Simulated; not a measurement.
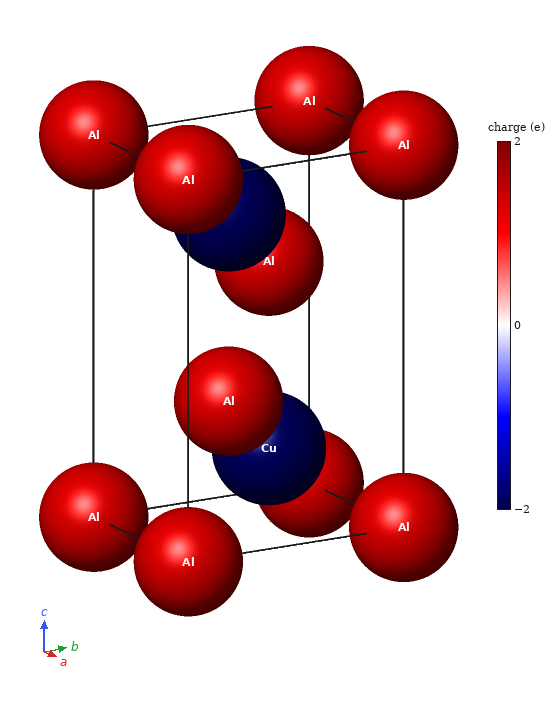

Drawn in the spheres-only manner and seen slightly off an axis. Lines trace the edges of the simulation cell. The atoms of this Al₃Cu₂ cell are coloured by their Bader charge.

Calculation details: DFT PBE, scalar-relativistic, plane waves, PAW; plane-wave cutoff 420 eV, k-points on a 12×12×8 grid, Gaussian smearing of 0.1 eV, no spin polarisation.

Who donates electrons here and who accepts them?

Most positive: Al; most negative: Cu. Charges: about Al +1.2 e; Cu -1.9 e.

The initial geometry was a structure type filled with these elements by a generator (whether the compound takes this form wasn't checked). Earlier steps of the study may have refined or changed the cell and positions. It went into a calculation with the program.

Cost: the PBE single point behind this (5 atoms in its input) took 90 s of wall time on one thread of Arm Neoverse V2, with a peak memory of 0.62 GiB. The host was shared with other jobs. The program was a development build.
